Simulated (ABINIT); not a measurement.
## BAs2: positron calculation (part 2 of 2)

The same run, continued: BAs2 (P-3m1, 3 atoms in the cell); Kohn-Sham DFT of a periodic cell, PBE, JTH PAW PBE v2.0, no spin polarisation (ABINIT 10.8.3); cutoff 353.75 eV, 8×8×2 k-mesh, fermi-dirac of 0.05 eV. The structure was made by swapping elements on the sites of another compound; it need not be a known phase.

Geometry of the input (Å; fractional positions):
```
2.6396  0.0000  0.0000
-1.3198  2.2859  0.0000
0.0000  0.0000  12.2547
B  0.0000  0.0000  0.0000
As 0.6667  0.3333  0.9196
As 0.3333  0.6667  0.0804
```

### What the program printed, continued
```
 cartesian forces (eV/Angstrom) at end:
    1      0.00000000000000    -0.00000000000000     0.00000000000000
    2     -0.00000000000000     0.00000000000000   -14.76894092573780
    3      0.00000000000000     0.00000000000000    14.76894092573780
 frms,max,avg= 6.9621455E+00 1.4768941E+01   0.000E+00  0.000E+00  0.000E+00 e/A
 length scales=  1.000000000000  1.000000000000  1.000000000000 bohr
              =  0.529177210544  0.529177210544  0.529177210544 angstroms
 Fermi (or HOMO) energy (hartree) =   0.11641   Average Vxc (hartree)=  -0.22124
 Eigenvalues (hartree) for nkpt=  20  k points:
 kpt#   1, nband= 21, wtk=  0.00781, kpt=  0.0000  0.0000  0.0000 (reduced coord)
  -1.25699   -1.25699   -1.25558   -1.25558   -1.25500   -1.25369   -1.25314   -1.25314
  -1.24953   -1.24953   -0.73469   -0.49292   -0.19315    0.02020    0.06117    0.06117
   0.22278    0.24321    0.24321    0.27912    0.32412
      occupation numbers for kpt#   1
   2.00000    2.00000    2.00000    2.00000    2.00000    2.00000    2.00000    2.00000
   2.00000    2.00000    2.00000    2.00000    2.00000    2.00000    2.00000    2.00000
   0.00000    0.00000    0.00000    0.00000    0.00000
 prteigrs : prtvol=0 or 1, do not print more k-points.

--- !EnergyTerms
iteration_state     : {dtset: 1, }
comment             : Components of total free energy in Hartree
kinetic             :  1.12093578533873E+01
hartree             :  3.45698209917347E+02
xc                  : -5.99256183851785E+00
Ewald energy        :  1.65146826702285E+02
psp_core            :  3.37708608340909E+00
local_psp           : -7.46619799616100E+02
PAW spherical_terms : -3.04811421689423E+00
internal            : -2.30228995115085E+02
'-kT*entropy'       : -6.36083753303676E-04
total_energy        : -2.30229631198838E+02
total_energy_eV     : -6.26486741982134E+03
...

--- !EnergyTermsDC
iteration_state     : {dtset: 1, }
comment             : '"Double-counting" decomposition of free energy'
band_energy         : -2.80078778523333E+01
Ewald energy        :  1.65146826702285E+02
psp_core            :  3.37708608340909E+00
xc_dc               : -3.43980299205919E+02
PAW spherical_terms : -2.67647299569863E+01
internal            : -2.30228994229545E+02
'-kT*entropy'       : -6.36083753303676E-04
total_energy_dc     : -2.30229630313299E+02
total_energy_dc_eV  : -6.26486739572458E+03
...

--- !EnergyTermsWithPAWCore
iteration_state     : {dtset: 1, }
comment             : 'Components of total free energy, including PAW core contributions'
Total energy        : -4.54643363132921E+03
Total energy DC     : -4.54643363044367E+03
Total energy (eV)   : -1.23714761583817E+05
Total energy DC (eV): -1.23714761559720E+05
...

 Cartesian components of stress tensor (hartree/bohr^3)
  sigma(1 1)= -2.41354323E-03  sigma(3 2)=  0.00000000E+00
  sigma(2 2)= -2.41354322E-03  sigma(3 1)=  0.00000000E+00
  sigma(3 3)= -2.14132491E-03  sigma(2 1)=  0.00000000E+00

-Cartesian components of stress tensor (GPa)         [Pressure=  6.8339E+01 GPa]
- sigma(1 1)= -7.10088934E+01  sigma(3 2)=  0.00000000E+00
- sigma(2 2)= -7.10088932E+01  sigma(3 1)=  0.00000000E+00
- sigma(3 3)= -6.29999540E+01  sigma(2 1)=  0.00000000E+00

================================================================================
== DATASET  2 ==================================================================

--- !DatasetInfo
iteration_state: {dtset: 2, }
dimensions: {natom: 3, nkpt: 1, mband: 1, nsppol: 1, nspinor: 1, nspden: 1, mpw: 544, }
cutoff_energies: {ecut:  13.0, pawecutdg:  26.0, }
electrons: {nelect:   1.00000000E+00, charge:   0.00000000E+00, occopt:   2.00000000E+00, tsmear:   1.00000000E-02, }
meta: {optdriver: 0, ionmov: 0, optcell: 0, iscf: 17, paral_kgb: 0, }
...

 mkfilename : getden/=0, take file _DEN from output of DATASET   1.

 Exchange-correlation functional for the present dataset will be:
  GGA: Perdew-Burke-Ernzerhof functional - ixc=11
  J.P.Perdew, K.Burke, M.Ernzerhof, PRL 77, 3865 (1996)

 Real(R)+Recip(G) space primitive vectors, cartesian coordinates (Bohr,Bohr^-1):
 R(1)=  4.9880625  0.0000000  0.0000000  G(1)=  0.2004786  0.1157464  0.0000000
 R(2)= -2.4940312  4.3197888  0.0000000  G(2)=  0.0000000  0.2314928  0.0000000
 R(3)=  0.0000000  0.0000000 23.1580759  G(3)=  0.0000000  0.0000000  0.0431815
 Unit cell volume ucvol=  4.9899578E+02 bohr^3
 Angles (23,13,12)=  9.00000000E+01  9.00000000E+01  1.20000000E+02 degrees

 Coarse grid specifications (used for wave-functions):

 getcut: wavevector=  0.0000  0.0000  0.0000  ngfft=  18  18  80
         ecut(hartree)=     13.000   => boxcut(ratio)=   2.12839

 Fine grid specifications (used for densities):

 getcut: wavevector=  0.0000  0.0000  0.0000  ngfft=  24  24 108
         ecut(hartree)=     26.000   => boxcut(ratio)=   2.03175

--- Pseudopotential description ------------------------------------------------
- pspini: atom type   1  psp file is ./B.GGA_PBE-JTH.xml
 Pseudopotential format is: paw10
 basis_size (lnmax)=  4 (lmn_size=  8), orbitals=   0   0   1   1
 Spheres core radius: rc_sph= 1.70616958
 Shapefunction is SIN type: shapef(r)=[sin(pi*r/rshp)/(pi*r/rshp)]**2
 Radius for shape functions =  1.40269776
 Compensation charge density is not taken into account in XC energy/potential

- pspini: atom type   2  psp file is ./As.GGA_PBE-JTH.xml
 Pseudopotential format is: paw10
 basis_size (lnmax)=  6 (lmn_size= 18), orbitals=   0   0   1   1   2   2
 Spheres core radius: rc_sph= 2.10391912
 Shapefunction is BESSEL type: shapef(r,l)=aa(1,l)*jl(q(1,l)*r)+aa(2,l)*jl(q(2,l)*r)
 Radius for shape functions =  1.70360438
 Compensation charge density is not taken into account in XC energy/potential

--------------------------------------------------------------------------------

================================================================================

--- !BeginCycle
iteration_state: {dtset: 2, }
solver: {iscf: 17, nstep: 80, nline: 10, wfoptalg: 10, }
tolerances: {toldfe: 1.00E-07, }
...

     iter   Etot(hartree)      deltaE(h)  residm     nres2
 ETOT  1  -230.67215837453    -2.307E+02 5.657E-02 1.973E-01
 ETOT  2  -230.73543971153    -6.328E-02 7.291E-02 3.057E-01
 ETOT  3  -230.73597671309    -5.370E-04 8.120E-05 2.676E-01
 ETOT  4  -230.73597673426    -2.117E-08 2.719E-11 8.141E-02
 ETOT  5  -230.73597673425     6.906E-12 2.405E-14 3.758E-01

 At SCF step    5, etot is converged :
  for the second time, diff in etot=  6.906E-12 < toldfe=  1.000E-07

--- !ResultsGS
iteration_state: {dtset: 2, }
comment   : Summary of ground state results
lattice_vectors:
- [  4.9880625,   0.0000000,   0.0000000, ]
- [ -2.4940312,   4.3197888,   0.0000000, ]
- [  0.0000000,   0.0000000,  23.1580759, ]
lattice_lengths: [   4.98806,    4.98806,   23.15808, ]
lattice_angles: [ 90.000,  90.000, 120.000, ] # degrees, (23, 13, 12)
lattice_volume:   4.9899578E+02
convergence: {deltae:  6.906E-12, res2:  3.758E-01, residm:  2.405E-14, diffor:  0.000E+00, }
etotal    :  -2.30735977E+02
entropy   :   0.00000000E+00
fermie    :  -5.06346421E-01
cartesian_stress_tensor: null
pressure_GPa: null
xred      :
- [  0.0000E+00,   0.0000E+00,   0.0000E+00,  B]
- [  6.6667E-01,   3.3333E-01,   9.1957E-01, As]
- [  3.3333E-01,   6.6667E-01,   8.0435E-02, As]
cartesian_forces: null
force_length_stats: {min: null, max: null, mean: null, }
...

 Integrated electronic density in atomic spheres:
 ------------------------------------------------
 Atom  Sphere_radius  Integrated_density
    1        1.70617          0.00000537
    2        2.10392          0.00030012
    3        2.10392          0.00030012

--------------------------------------------------------------------------------
 Results for electron-positron annihilation:

2 computations of positron lifetime have been performed (with different enhancement factors).

########## Lifetime computation 1

 # Zero-positron density limit of Arponen and Pajanne provided by Boronski & Nieminen
   Ref.: Boronski and R.M. Nieminen, Phys. Rev. B 34, 3820 (1986)
 # Enhancement factor of Boronski & Nieminen
   Ref.: Boronski and R.M. Nieminen, Phys. Rev. B 34, 3820 (1986)

 Positron lifetime                         (ps)   =  5.51770623E+03
 Positron lifetime with IPM for core elec. (ps)   =  5.52635180E+03
 Annihilation rate                         (ns-1) =  1.81234730E-01
 Annihilation rate with IPM for core elec. (ns-1) =  1.80951202E-01

 Annihilation rate core/valence decomposition:
   Core    contribution to ann.rate          (ns-1) =  1.83609993E-03
   Valence contribution to ann.rate          (ns-1) =  1.79398630E-01
   Core    contribution to ann.rate with IPM (ns-1) =  1.47217935E-03
   Valence contribution to ann.rate with IPM (ns-1) =  1.79479023E-01

 Annihilation rate PAW decomposition:
   Plane-wave contribution to ann.rate          (ns-1) =  1.79064656E-01
   Plane-wave valence contribution to ann.rate  (ns-1) =  1.79014900E-01
   On-site core contribution to ann.rate        (ns-1) =  1.78634436E-03
   On-site valence contribution to ann.rate     (ns-1) =  3.83730034E-04
   Plane-wave contribution to ann.rate with IPM (ns-1) =  1.79045059E-01
   Plane-wave core contrb. to ann.rate with IPM (ns-1) =  1.69936424E-05

########## Lifetime computation 2

 # Zero-positron density limit of Arponen and Pajanne provided by Boronski & Nieminen
   Ref.: Boronski and R.M. Nieminen, Phys. Rev. B 34, 3820 (1986)
 # Enhancement factor of Boronski & Nieminen IN THE RPA LIMIT
   Ref.: Boronski and R.M. Nieminen, Phys. Rev. B 34, 3820 (1986)

 Positron lifetime                         (ps)   =  1.35345330E+03
 Positron lifetime with IPM for core elec. (ps)   =  1.35397253E+03
 Annihilation rate                         (ns-1) =  7.38850762E-01
 Annihilation rate with IPM for core elec. (ns-1) =  7.38567420E-01

 Annihilation rate core/valence decomposition:
   Core    contribution to ann.rate          (ns-1) =  1.85158094E-03
   Valence contribution to ann.rate          (ns-1) =  7.36999182E-01
   Core    contribution to ann.rate with IPM (ns-1) =  1.47217935E-03
   Valence contribution to ann.rate with IPM (ns-1) =  7.37095240E-01

 Annihilation rate PAW decomposition:
   Plane-wave contribution to ann.rate          (ns-1) =  7.36680693E-01
   Plane-wave valence contribution to ann.rate  (ns-1) =  7.36615460E-01
   On-site core contribution to ann.rate        (ns-1) =  1.78634798E-03
   On-site valence contribution to ann.rate     (ns-1) =  3.83721425E-04
   Plane-wave contribution to ann.rate with IPM (ns-1) =  7.36661281E-01
   Plane-wave core contrb. to ann.rate with IPM (ns-1) =  1.69936424E-05

      (*) IPM=Independent particle Model

================================================================================

 ----iterations are completed or convergence reached----

 Mean square residual over all n,k,spin=   24.054E-15; max=  24.054E-15
 reduced coordinates (array xred) for    3 atoms
       0.000000000000      0.000000000000      0.000000000000
       0.666666666667      0.333333333333      0.919565140000
       0.333333333333      0.666666666667      0.080434860000
 rms dE/dt=  0.0000E+00; max dE/dt=  0.0000E+00; dE/dt below (all hartree)
    1       0.000000000000      0.000000000000      0.000000000000
    2       0.000000000000      0.000000000000      0.000000000000
    3       0.000000000000      0.000000000000      0.000000000000

 cartesian coordinates (angstrom) at end:
    1      0.00000000000000     0.00000000000000     0.00000000000000
    2      1.31978449000000     0.76197793000000    11.26901882985163
    3      0.00000000000000     1.52395586000000     0.98570717014836
 length scales=  1.000000000000  1.000000000000  1.000000000000 bohr
              =  0.529177210544  0.529177210544  0.529177210544 angstroms
 Fermi (or HOMO) energy (hartree) =  -0.50635   Average Vxc (hartree)=  -0.29581
 Eigenvalues (hartree) for nkpt=   1  k points:
 kpt#   1, nband=  1, wtk=  1.00000, kpt=  0.0000  0.0000  0.0000 (reduced coord)
  -0.50635

--- !EnergyTerms
iteration_state     : {dtset: 2, }
comment             : Components of total free energy in Hartree
kinetic             :  1.55239707359120E-02
local_psp           : -1.59123165481100E+01
PAW spherical_terms : -4.32288745793192E-03
positronic          : -1.59011154648320E+01
electronic          : -2.30229630313299E+02
electron_positron_interaction:  1.54356345305909E+01
total_energy        : -2.30695111247540E+02
total_energy_eV     : -6.27753377721636E+03
...

--- !EnergyTermsDC
iteration_state     : {dtset: 2, }
comment             : '"Double-counting" decomposition of free energy'
band_energy         : -5.06346420955864E-01
PAW spherical_terms :  0.00000000000000E+00
electron_positron_dc: -1.54356345305906E+01
positronic          : -1.59419809515465E+01
electronic          : -2.30229630313299E+02
electron_positron_interaction:  1.54356345305909E+01
total_energy_dc     : -2.30735976734254E+02
total_energy_dc_eV  : -6.27864578375947E+03
...

== END DATASET(S) ==============================================================
================================================================================

 -outvars: echo values of variables after computation  --------
            acell      1.0000000000E+00  1.0000000000E+00  1.0000000000E+00 Bohr
           etotal1    -2.3022963031E+02
           etotal2    -2.3073597673E+02
            fcart1     4.6064457712E-27 -7.9785981241E-27  1.8503717077E-17
                      -9.2128915424E-27  0.0000000000E+00 -2.8721017339E-01
                       4.6064457712E-27  7.9785981241E-27  2.8721017339E-01
            fcart2     9.9999999999E+99  9.9999999999E+99  9.9999999999E+99
                       9.9999999999E+99  9.9999999999E+99  9.9999999999E+99
                       9.9999999999E+99  9.9999999999E+99  9.9999999999E+99
            rprim      4.9880624626E+00  0.0000000000E+00  0.0000000000E+00
                      -2.4940312313E+00  4.3197888051E+00  0.0000000000E+00
                       0.0000000000E+00  0.0000000000E+00  2.3158075888E+01
           strten1    -2.4135432284E-03 -2.4135432219E-03 -2.1413249130E-03
                       0.0000000000E+00  0.0000000000E+00  0.0000000000E+00
           strten2     9.9999999999E+99  9.9999999999E+99  9.9999999999E+99
                       9.9999999999E+99  9.9999999999E+99  9.9999999999E+99
           xangst      0.0000000000E+00  0.0000000000E+00  0.0000000000E+00
                       1.3197844900E+00  7.6197793000E-01  1.1269018830E+01
                       1.4699307014E-16  1.5239558600E+00  9.8570717015E-01
             xred      0.0000000000E+00  0.0000000000E+00  0.0000000000E+00
                       6.6666666667E-01  3.3333333333E-01  9.1956514000E-01
                       3.3333333333E-01  6.6666666667E-01  8.0434860000E-02
 Calculation completed.
```

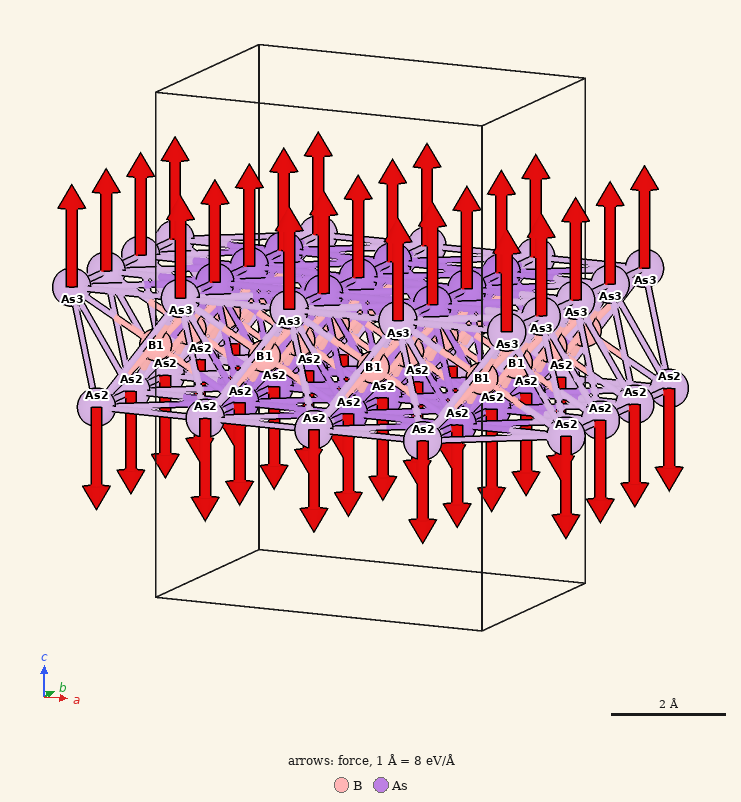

*Forces on the atoms as red arrows (ball-and-stick view of the 3 × 3 repeat of the cell, with the vacuum cut short, seen slightly off an axis; neighbours outside the cell are drawn fainter; atoms are numbered from 1 in the order of the input).*

The largest act on As2, As3 (14.77 eV/Å). The geometry is not a stationary point of this energy.

### Results in brief

| quantity | value |
| --- | --- |
| outcome | converged |
| space group (tolerance 0.01 Å) | P-3m1 (164) |
| electrons treated | 33 |
| free energy | −6264.8674 eV |
| positron lifetime (one of the program's estimates) | 1353.5 ps |
| Fermi energy | 3.168 eV |
| gap on the k-point mesh | none (metallic) |
| pressure | 68.34 GPa |
| largest force (length of the vector) | 14.769 eV/Å |
| wall time | 53 s |
| peak memory | 0.08 GiB |

### Remarks

Settings noted for this run: nnsclo set to 3. Points of doubt noted for this run: PAW basis incomplete for positron. The cell is under a pressure of 68 GPa at this level, so it is not at its volume of zero pressure.

Hardware: one thread of Arm Neoverse V1. The host was shared with other jobs.
